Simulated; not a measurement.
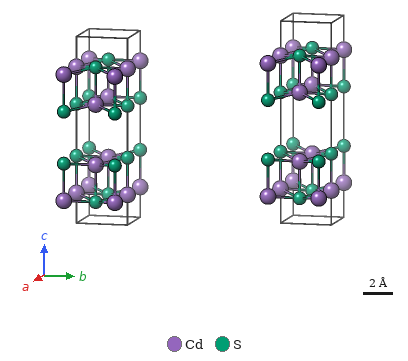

Two geometries of crystalline CdS (built on the HgF-139 type type), drawn at one scale. One is the start of a relaxation, the other its converged end. Style: ball-and-stick. Shown: the conventional cell (2 times the calculation's cell), repeated 2 × 1 × 1 with one cell outlined, slightly off an axis. Lengths and directions refer to the drawn axes.

The calculation used an electronic-structure code, DFT, r2SCAN+rVV10, plane waves, PAW. Settings: plane-wave cutoff 500 eV; k-point mesh 8 × 8 × 8; occupations fermi dirac; smearing width 0.03 eV; no spin polarisation; cell and atoms relaxed; force threshold 0.01 eV/Å; at most 120 steps.

Which one is relaxed?

The left one is the relaxed one. The largest moves relative to the cell, 0.12 Å, are those of Cd atoms. Largest moves by element: Cd 0.12 Å, S 0.11 Å. Cell: a = b 3.717 → 3.738 Å (+0.6 %), c 14.539 → 13.429 Å (−7.6 %). Volume −6.6 %. Near-neighbour distances that change, for instance: Cd–S 2.649 → 2.671 Å. The space group stays I4/mmm (No. 139). After 6 accepted moves (7 points after the start) the energy has fallen by 10.0 meV per atom. The largest force component goes from 0.16 to 0.00016 eV/Å. Pressure: 0.92 GPa at the start and −0.01 GPa at the end. At 1 point the geometry stayed and the basis and grid were re-selected for the new cell (energy shift of 0.4 meV per atom at most each time).

Time and hardware: the r2SCAN+rVV10 relaxation behind this (4 atoms in its input) took 2.7 min (wall time) on 2 threads of Arm Neoverse V2, with a peak memory of 0.94 GiB. Command: `dft run input.yaml --threads 2 --pin off --max-ram 2211MiB --backend cpu --events-out ev --progress --plain --runs-dir out`. The host was shared, and the program was a development build.
